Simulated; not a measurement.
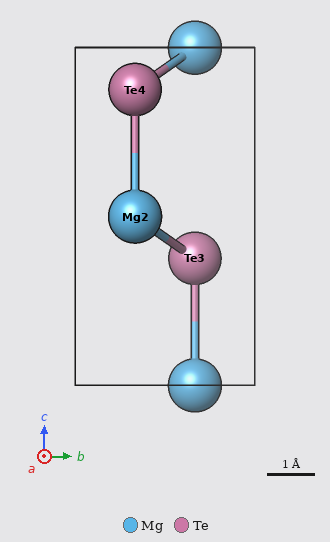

*The structure (ball-and-stick view of the cell of the calculation, along the a axis; atoms are numbered from 1 in the order of the input).*

**Band-structure calculation of MgTe (part 1 of 2)**

The run: band-structure calculation of MgTe (P6₃mc, 4 atoms in the cell). Method and program: DFT, HSE06, plane waves, PAW, no spin polarisation (unnamed code).

The structure was built on a prototype by a generator. The geometry comes from this level: r2SCAN (a point of a series of strains). It belongs to a series of runs on one base structure; here: hydrostatic strain -2.5%. Figures and captions count atoms from 1; the log counts them from 0 in places.

Log:
```
Warning: output.stress: scf.convergence.dr2_threshold = 1e-7 eV (the SCF's general default) is looser than the 4e-10 eV advised for a printed stress (1e-10 eV for each atom of the cell: 4). What an SCF threshold leaves in a stress goes as its square root, and in the free energy as the threshold itself, and one threshold admits the most on a small cell: of the crystals measured, under no hybrid functional and no lock of the moments, on runs that ended without the residual-converged pass, on stresses that held no estimate of that error, the worst erred by over 100 MPa in a component at 1e-7 eV an atom and by under 5 at 1e-10. Set scf.convergence.dr2_threshold to 4e-10 eV or tighter. The threshold is an SCF's pass mark: one that does not reach it within its budget of iterations ends unconverged, or closes short of it on a stop that the run arms, and scf.convergence.dr2_threshold's page says what that costs each kind of run
Warning: output.stress: scf.exx.energy_threshold = 1e-6 eV is looser than the 4e-8 eV advised for a stress under a hybrid functional (1e-8 eV for each atom of the cell: 4). Every SCF of the exchange loop can meet its threshold on dr2 while the loop round them stops early: no threshold on dr2 bounds what that leaves in the stress. Set scf.exx.energy_threshold to 4e-8 eV or tighter. The threshold is the loop's pass mark: a loop that does not reach it within its budget of cycles ends unconverged, and scf.exx.energy_threshold's page has the law
scf.n_extra_bands = 5 over 26 filled bands (N_el = 52.0): the run solves 31 bands
Engine: dft, x86_64-unknown-linux-gnu
Pseudopotentials: kind: paw
Pseudopotential: Mg, paw, valence charge 10, recommended cutoff 420 eV (normal), Mg.paw
Pseudopotential: Te, paw, valence charge 16, recommended cutoff 420 eV (normal), Te.paw
Functional definition: HSE06
  parameter a = 0.25
  parameter omega = 0.11/bohr
  exchange = pbe_x - a*pbe_x_sr(omega) + a*exact_x_sr(omega)
  correlation = pbe_c
davidson cushion auto → on  (no smearing: the cushion is to keep the highest requested band from converging to the state above it; pin scf.eigensolver.cushion to override)
Crystal: 4 atoms, lattice volume = 125.395 Å³
Basis set: ecut = 420 eV, 2479 PW (Γ), exchange–correlation on 60×60×100 points (8 copies of the dense FFT grid, shifted against one another)
Bands: 31, of which v1, the nominal top of the filled ones, is band 26 counted from 1 (25 counted from 0)
Symmetry: 12 space group operations
Space group: P63mc (ITA 186), of the structure as read, at distance tolerance 5.0e-5 Å
k-points: 14 of 72
Non-local potential: Mg, projectors of the file, l = 0: 3, l = 1: 2, l = 2: 1
Non-local potential: Te, projectors of the file, l = 0: 2, l = 1: 2, l = 2: 2, l = 3: 2
PAW form: soft (Blöchl's): semilocal exchange-correlation on the pseudo side does not see the compensation charge
PAW frozen core: Mg, regenerated for the run's functional, and the local potential with it (the file was generated under x = pbe(κ = 0.804, μ = 0.2195149727645171), c = pbe(β = 0.06672455060314922))
PAW frozen core: Te, regenerated for the run's functional, and the local potential with it (the file was generated under x = pbe(κ = 0.804, μ = 0.2195149727645171), c = pbe(β = 0.06672455060314922))
PAW one-centre angular grid: Mg, 110 points (default); XC on 96 Gauss nodes
PAW one-centre angular grid: Te, 590 points (default); XC on 64 Gauss nodes
Initial density: superposition of atomic densities (neutral atoms: chi_scale 0, normalization atom), corrected by the library's trained network
Initial wavefunctions: pseudopotential atomic-orbital guess
Functional: x = pbe(κ = 0.804, μ = 0.2195149727645171), c = pbe(β = 0.06672455060314922), warm-up for x = pbe(κ = 0.804, μ = 0.2195149727645171) + 0.25 (exact − pbe) at short range (hse, ω = 0.20786987370883472 Å⁻¹), c = pbe(β = 0.06672455060314922); HSE06 as pw.x's `hse` composes it (authors' and Libxc's form: `xc: wpbeh`)
SCF iter   1: F=—  HF=-17810.907496 eV  |F-HF|=—  |Δ(HF+E_count)|=         —  Δρ=8.17e-4  dr2=1.87e-3  ethr=1.77e-3  ⟨swp⟩=10.9  Hψ=2004  notcnv=0
preconditioner: auto → none  [insulator: Δε(μ)=2.808 eV  Ē_g=8.582 eV  n_scr=22 (ndim 8)  ℏωp=13.3 eV  f_vac=0.087]
iter 2 solved again at ethr=1.40e-7 eV; its pass at ethr=3.59e-6 eV (dr2=7.30e-5 eV) is discarded
SCF iter   2: F=-17810.907570 eV  HF=-17810.907559 eV  |F-HF|=1.12e-5  |Δ(HF+E_count)|=   6.31e-5  Δρ=2.44e-4  dr2=7.34e-5  ethr=1.40e-7  ⟨swp⟩=2.9  Hψ=2526  notcnv=0
SCF 1 stopped early in 2 iterations: F = -17810.907570 eV  dr2 = 7.34e-5
  greatest PAW one-centre occupation: 1.000 electrons in one spin orbital (limit 2), on the Mg atom at site 0 (counted from 0), in its partial waves of l = 0
Initial density: handed on by an earlier stage of this run
Initial wavefunctions: those handed on with the density
Functional: x = pbe(κ = 0.804, μ = 0.2195149727645171) + 0.25 (exact − pbe) at short range (hse, ω = 0.20786987370883472 Å⁻¹), c = pbe(β = 0.06672455060314922); HSE06 as pw.x's `hse` composes it (authors' and Libxc's form: `xc: wpbeh`)
Exchange kernel: α = 0.2500, screened, ω = 0.2079 Å⁻¹, Wigner–Seitz truncation, v(0) = 1038.8911 eV·Å³, q-mesh 6×6×2, nearest image of the exchange supercell L = 14.54 Å, pair-density grid 20×20×32, without the augmentation charges, whose exchange is taken in its separable form by FFT convolution over the k-point mesh (sized by the pseudopotential files, 27×27×50 at the most), smooth part of the exact exchange by density-matrix convolution
Frozen-core exchange: fock
SCF iter   1: F=—  HF=-17820.879169 eV  |F-HF|=—  |Δ(HF+E_count)|=         —  Δρ=3.03e-3  dr2=6.16e-3  ethr=1.41e-6  ⟨swp⟩=7.9  Hψ=2148  notcnv=0
preconditioner: auto → none  [insulator: Δε(μ)=3.658 eV  Ē_g=9.787 eV  n_scr=22 (ndim 8)  ℏωp=13.3 eV  f_vac=0.086]
SCF iter   2: F=—  HF=-17820.875416 eV  |F-HF|=—  |Δ(HF+E_count)|=   3.75e-3  Δρ=1.11e-3  dr2=1.15e-3  ethr=1.41e-6  ⟨swp⟩=4.0  Hψ=1493  notcnv=0
SCF iter   3: F=—  HF=-17820.880926 eV  |F-HF|=—  |Δ(HF+E_count)|=   5.51e-3  Δρ=5.14e-4  dr2=2.14e-4  ethr=1.25e-6  ⟨swp⟩=4.0  Hψ=1341  notcnv=0
SCF iter   4: F=—  HF=-17820.880886 eV  |F-HF|=—  |Δ(HF+E_count)|=   3.96e-5  Δρ=1.16e-4  dr2=1.70e-5  ethr=3.87e-7  ⟨swp⟩=3.0  Hψ=1096  notcnv=0
SCF iter   5: F=-17820.880959 eV  HF=-17820.880960 eV  |F-HF|=1.79e-6  |Δ(HF+E_count)|=   7.42e-5  Δρ=3.53e-5  dr2=1.52e-6  ethr=1.90e-8  ⟨swp⟩=4.5  Hψ=1403  notcnv=0  defer=1
SCF 2 stopped early in 5 iterations: F = -17820.880959 eV  dr2 = 1.52e-6
  Residual-converged pass: ⟨swp⟩=4.0  Hψ=1350  notcnv=0  max |occ|·‖R‖ = 6.2e-6 eV (tolerance 6.7e-6 eV)  dr2=1.52e-6  dr2_onsite=7.04e-8  max |Δocc| = 0.0e0
  greatest PAW one-centre occupation: 1.000 electrons in one spin orbital (limit 2), on the Mg atom at site 1 (counted from 0), in its partial waves of l = 0
hybrid outer 1: dexx = +6.490e-3 eV, tail = 1.32e-4 eV
Exchange kernel: α = 0.2500, screened, ω = 0.2079 Å⁻¹, Wigner–Seitz truncation, v(0) = 1038.8911 eV·Å³, q-mesh 6×6×2, nearest image of the exchange supercell L = 14.54 Å, pair-density grid 20×20×32, without the augmentation charges, whose exchange is taken in its separable form by FFT convolution over the k-point mesh (sized by the pseudopotential files, 27×27×50 at the most), smooth part of the exact exchange by density-matrix convolution
Frozen-core exchange: fock
SCF iter   1: F=—  HF=-17820.880970 eV  |F-HF|=—  |Δ(HF+E_count)|=         —  Δρ=3.27e-5  dr2=1.85e-6  ethr=1.27e-6  ⟨swp⟩=2.2  Hψ=969  notcnv=0
preconditioner: auto → none  [insulator: Δε(μ)=3.700 eV  Ē_g=9.789 eV  n_scr=22 (ndim 8)  ℏωp=13.3 eV  f_vac=0.087]
SCF iter   2: F=—  HF=-17820.880970 eV  |F-HF|=—  |Δ(HF+E_count)|=   6.31e-7  Δρ=1.16e-5  dr2=1.49e-7  ethr=3.45e-9  ⟨swp⟩=4.0  Hψ=1458  notcnv=0
SCF iter   3: F=—  HF=-17820.880970 eV  |F-HF|=—  |Δ(HF+E_count)|=   1.18e-9  Δρ=3.13e-6  dr2=3.16e-8  ethr=1.90e-10  ⟨swp⟩=3.0  Hψ=1108  notcnv=0
SCF iter   4: F=—  HF=-17820.880970 eV  |F-HF|=—  |Δ(HF+E_count)|=   2.66e-7  Δρ=2.93e-6  dr2=1.41e-8  ethr=1.02e-11  ⟨swp⟩=5.4  Hψ=1735  notcnv=0  defer=1
SCF iter   5: F=-17820.880970 eV  HF=-17820.880970 eV  |F-HF|=4.73e-11  |Δ(HF+E_count)|=   6.87e-9  Δρ=3.08e-7  dr2=2.93e-10  ethr=1.02e-11  ⟨swp⟩=3.0  Hψ=1260  notcnv=0
SCF 3 converged in 5 iterations: F = -17820.880970 eV  dr2 = 2.93e-10
  Residual-converged pass: ⟨swp⟩=3.1  Hψ=1149  notcnv=0  max |occ|·‖R‖ = 6.1e-7 eV (tolerance 6.3e-7 eV)  dr2=2.94e-10  dr2_onsite=6.15e-11  max |Δocc| = 0.0e0
```

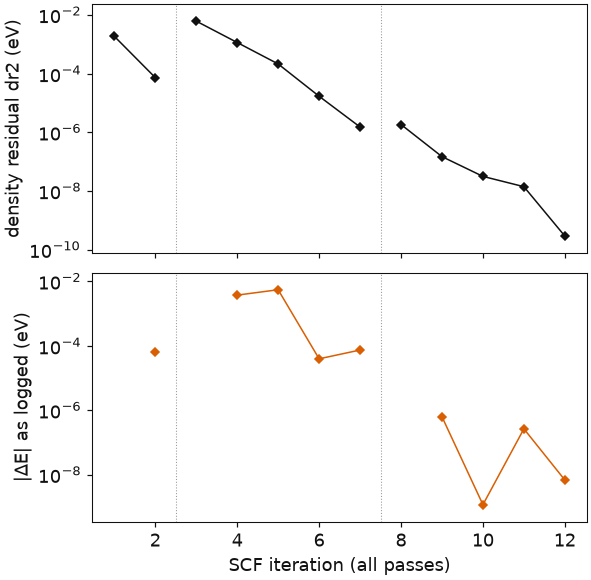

*Convergence of the self-consistent field: density residual dr2 and size of the energy change against the SCF iteration. The run starts with a semilocal functional; after that each stretch between dotted lines is one SCF of the hybrid functional between two exact rebuilds of the exchange operator by the outer loop. Early passes are stopped at a loose threshold.*

The passes take 2, 5 and 5 iterations.

```
hybrid outer 2: dexx = +3.175e-7 eV, tail = 2.97e-8 eV, Δε = 2.42e-3 eV (about 1.00e-4 eV left of the loop's levels), ΔF = 7.88e-4 eV/Å (tail 4.67e-4)
NSCF: frozen V_eff on 7 k-points
hybrid SCF converged: 2 outer / 10 inner (+2 warm-up), last move |dexx| = 3.18e-7 eV, tail = 2.97e-8 eV
Stability not checked: this state was not tested for a lower state beside it, because the functional holds exact exchange (a hybrid, or Hartree-Fock), whose exchange loop this test does not read (fock_operator; see scf.lower_state_search)
Free energy (F): -17820.880970 eV
Frozen-core exchange: fock
Harris-Foulkes:  -17820.880970 eV  (|F-HF|=4.73e-11)
Internal energy: -17820.880970 eV  (E = F + TS)
E sigma→0 (E₀):  -17820.880970 eV
Fermi energy:    4.520671 eV
--- Per-component energies (eV) ---
  E_band       = -1435.164798
  E_kinetic    = 515.310238
  E_local      = -6459.779103  (includes V_loc(G=0)·N_el)
  E_nonlocal   = -432.064702
  E_hartree    = 3091.778569
  E_xc         = -249.125501
  E_vxc        = -229.924091  (∫ρ·V_xc dr)
  E_exx        = -193.615320  (= α·E_x^exact, valence–valence)
  E_paw        = -9785.975830  (= ΣΔE_a)
  E_vpaw       = -625.034372  (= ΣTr[D̂ρ^β])
  E_aug_tail   = -0.000387  (compensation charges beyond the density's cutoff)
  E_ewald      = -4306.977754
  E_core_change = -0.431181  (= ΣΔE_core)
  E_smearing   = -0.000000  (= −TS)
  E_closure    = -0.000001  (closes the sum)
  Σ components = -17820.880970   (vs F -17820.880970, Δ=0.00e0)
--- Forces (eV/Å), atoms counted from 1 ---
  atom   1  Mg    -0.00000000    -0.00000000    -0.00231777
  atom   2  Mg     0.00000000     0.00000000    -0.00231777
  atom   3  Te     0.00000000     0.00000000     0.00231360
  atom   4  Te    -0.00000000     0.00000000     0.00231360
  max |Σ_I F_I| component: 8.34e-6 eV/Å
--- Stress (GPa, compression-positive) ---
        3.204780       0.000000       0.000000
        0.000000       3.204780       0.000000
        0.000000       0.000000       3.174357
  P = ⅓ Tr σ = 3.1946 GPa (31.946 kbar)
--- Band table (eV; the first three rows and the last of 14) ---
  k-point 0: bands = ["-75.5014", "-75.5014", "-40.3937", "-40.3931", "-40.3927", "-40.3927", "-40.3925", "-40.3925", "-32.8385", "-32.8382", "-32.8374", "-32.8374", "-32.8374", "-32.8374", "-32.8267", "-32.8267", "-32.8261", "-32.8261", "-6.9510", "-6.1383", "0.6944", "3.9434", "3.9434", "4.5202", "4.5202", "4.5207", "8.2206", "8.5160", "10.8072", "10.8072", "11.2257"]
  k-point 1: bands = ["-75.5014", "-75.5014", "-40.3934", "-40.3934", "-40.3926", "-40.3926", "-40.3926", "-40.3926", "-32.8384", "-32.8384", "-32.8374", "-32.8374", "-32.8374", "-32.8374", "-32.8264", "-32.8264", "-32.8264", "-32.8264", "-6.5861", "-6.5861", "2.2377", "2.2377", "4.2156", "4.2156", "4.2156", "4.2156", "9.1080", "9.1080", "11.0607", "11.0607", "11.0607"]
  k-point 2: bands = ["-75.5014", "-75.5014", "-40.3937", "-40.3931", "-40.3928", "-40.3927", "-40.3926", "-40.3926", "-32.8384", "-32.8381", "-32.8376", "-32.8374", "-32.8373", "-32.8372", "-32.8267", "-32.8266", "-32.8262", "-32.8260", "-6.7982", "-6.0527", "0.9055", "2.9663", "3.5074", "3.6678", "4.3686", "4.3987", "9.1389", "9.2447", "10.5638", "11.0972", "11.2334"]
  k-point 13: bands = ["-75.5014", "-75.5014", "-40.3934", "-40.3934", "-40.3930", "-40.3930", "-40.3929", "-40.3929", "-32.8382", "-32.8382", "-32.8372", "-32.8372", "-32.8372", "-32.8372", "-32.8262", "-32.8262", "-32.8262", "-32.8262", "-5.9379", "-5.9379", "1.0900", "1.0900", "2.2115", "2.2115", "3.7859", "3.7859", "9.3555", "9.3555", "10.5105", "10.5105", "12.4808"]
```

File bands.tsv:
```
# k_distance	band_0	band_1	band_2	band_3	band_4	band_5	band_6	band_7	band_8	band_9	band_10	band_11	band_12	band_13	band_14	band_15	band_16	band_17	band_18	band_19	band_20	band_21	band_22	band_23	band_24	band_25	band_26	band_27	band_28	band_29	band_30
# fermi_ev = 4.520671
# lock_threshold_ev = 1e-6
# [0, 0, 0] at k_distance = 0.000000
# [0.5, 0, 0] at k_distance = 0.812781
# [0.3333333333, 0.3333333333, 0] at k_distance = 1.282040
# [0, 0, 0.5] at k_distance = 2.315297
# [0.5, 0, 0.5] at k_distance = 3.128078
# [0.3333333333, 0.3333333333, 0.5] at k_distance = 3.597337
# [-0.010417, 0.005208, 0] at k_distance = 4.637337
# levels_relative_to = fermi_ev
# free_energy_ev = -17820.880970
```

Run time: the HSE06 single point behind this (4 atoms in its input) took 87 s on 4 threads of Intel Xeon at 2.7 GHz, with a peak memory of 1.9 GiB. Launch command: `dft run input.yaml --threads 4 --pin off --max-ram 4608MiB --backend cpu --events-out ev --progress --plain --runs-dir out`. The host was shared, and the unnamed code was a development build.
